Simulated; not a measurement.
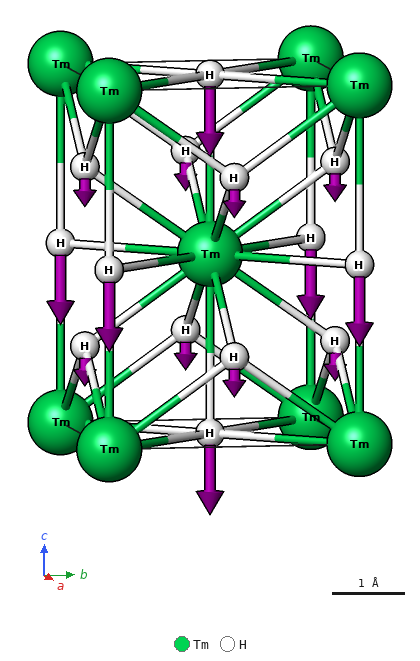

The lowest optical mode of solid TmH₃ (a generated structure), space group I4/mmm (No. 139), at the zone centre. The purple arrows are the displacements of the atoms (eigenvector over the root of the mass), of arbitrary overall length and sign. A ball-and-stick model of the conventional cell (2 times the calculation's cell), seen slightly off an axis. Lengths and directions refer to the drawn axes.

Method: DFT PBE, scalar-relativistic, plane waves, PAW; 4f electrons in the core of a trivalent norm-conserving potential.

Input
```yaml
crystal:
  lattice:
    - [-1.7830222147, 1.7830222147, 2.5232027987]
    - [1.7830222147, -1.7830222147, 2.5232027987]
    - [1.7830222147, 1.7830222147, -2.5232027987]
  atoms:
    - { symbol: Tm, position: [0.0, 0.0, 0.0] }
    - { symbol: H, position: [0.75, 0.25, 0.5] }
    - { symbol: H, position: [0.25, 0.75, 0.5] }
    - { symbol: H, position: [0.5, 0.5, 0.0] }
basis:
  ecutwfc: 690
kpoints:
  mp_grid: { grid: [18, 18, 18] }
hamiltonian:
  xc: pbe
  pseudopotentials:
    kind: paw
    paw: { Tm: "pseudopotentials/pbe/nc/lanthanide_3plus/Tm.nc.paw" }
scf:
  occupations: { method: fermi_dirac, width: 0.15 }
output:
  eigenvalues: true
phonons:
  method: dfpt
  eigenvectors: true
```

Launched with:
```bash
dft run input.yaml --threads 1 --pin off --max-ram 2560MiB --backend cpu --events-out ev --progress --plain --runs-dir out
```

The frequencies depend somewhat on the k-mesh and the smearing.

Is this crystal at a minimum with respect to the drawn distortion?

No. This is the A₂u mode at 241i cm⁻¹, the lowest optical level, infrared-active by symmetry. The Tm atoms hardly move; the kinetic energy is shared as H 99 %, Tm 1 %. In this calculation the crystal has no gap, so free carriers would screen its infrared response. The frequency is imaginary, so the structure is unstable against this distortion. Freezing in the drawn pattern lowers the space group from I4/mmm to I4mm (No. 107). In all, 2 levels are unstable: A₂u 241i cm⁻¹, E_u 239i cm⁻¹.

The PBE phonon run behind this took 11 min on one thread of Intel Xeon at 2.5 GHz (Skylake/Cascade Lake), with a peak memory of 1.7 GiB. The host was shared, so the time is rough. The program was a development build.
